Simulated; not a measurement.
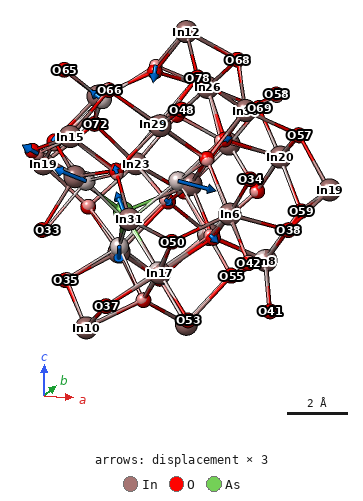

This is a relaxation of a defect cell of composition In32O46As (cell charge +2). The starting structure is drawn faded, the final one solid; blue arrows show the displacements, 3 times their true length.

A ball-and-stick model of the atoms within 5.8 Å of the atom that moves most (axes of the cell of the calculation (origin shifted)), seen slightly off an axis.

Method: DFT, PBEsol, PAW, plane waves. (plane-wave cutoff 420 eV; k-point mesh 1 × 1 × 1; mesh shifted by (0.25, 0.25, 0.25); collinear spin; atoms relaxed in a fixed cell; force threshold 0.03 eV/Å; at most 80 steps)

What happened in the run?

The atom that moves furthest is an In atom (0.45 Å roughly along [3 1 −1]). By element the largest moves are In 0.45 Å, As 0.40 Å, O 0.24 Å. The cell doesn't change. Some distances before and after: As–In 2.172 → 2.647 Å, As–In 2.218 → 2.557 Å, As–In 2.219 → 2.455 Å, As–In 2.171 → 2.393 Å. Among the angles between lasting bonds that change: O–In–As 167.3° → 146.8°, In–As–In 100.3° → 120.6°, In–O–In 97.0° → 115.5°. The energy falls by 5.374 eV per cell of the calculation in 7 geometry steps. The largest force component goes from 5 to 0.0075 eV/Å.

Limits of the set-up: the cell is charged, on a uniform background, and energies carry no finite-size correction.

Timing: the PBEsol relaxation behind this (79 atoms in its input) took 9.5 s of wall time on one NVIDIA GB200 GPU, with 8 threads of Arm Neoverse V2. The command was `dft run in.yaml --threads 8 --pin off --max-ram 118750MiB --runs-dir r --events-out ev --progress --plain --backend cuda --devices 0, --max-vram 170GiB`. The host was shared with other jobs. The program was a development build.
